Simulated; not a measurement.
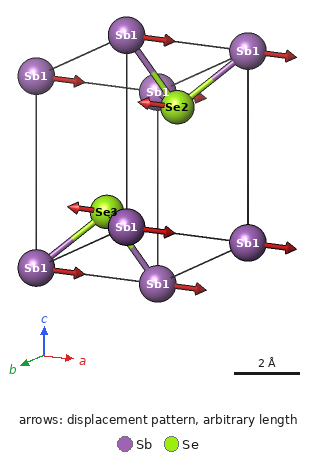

The lowest optical mode of crystalline SbSe2 (a generated structure), space group P-3m1 (No. 164), at the zone centre. Displacements are drawn as red arrows; their common scale and sign are arbitrary. Style: ball-and-stick. Shown: the cell of the calculation, from a free direction.

Theory: DFT PBE, scalar-relativistic, plane waves, PAW. Settings: plane-wave cutoff 420 eV; k-point mesh 12 × 12 × 8; occupations fermi dirac; smearing width 0.15 eV; no spin polarisation.

The frequencies depend somewhat on the k-mesh and the smearing.

Question: Is the structure stable against all modes at this point?

Answer: Yes: this softest mode has a real frequency, and so have all others here. That speaks for this wave vector alone: the rest of the zone isn't judged here. This is the E_u mode (doubly degenerate; one member of the set is drawn) at 113 cm⁻¹, the lowest optical level, infrared-active by symmetry. The Sb sublattice moves against the Se sublattice, along a; the kinetic energy is shared as Sb 56 %, Se 44 %. In this calculation the crystal has no gap, so free carriers would screen its infrared response.

Run time: the PBE phonon run behind this took 26 min on one thread of Arm Neoverse V1, with a peak memory of 1.8 GiB. Launch command: `dft run input.yaml --threads 1 --pin off --max-ram 2560MiB --backend cpu --events-out ev --progress --plain --runs-dir out`. The host was shared, and the program was a development build.
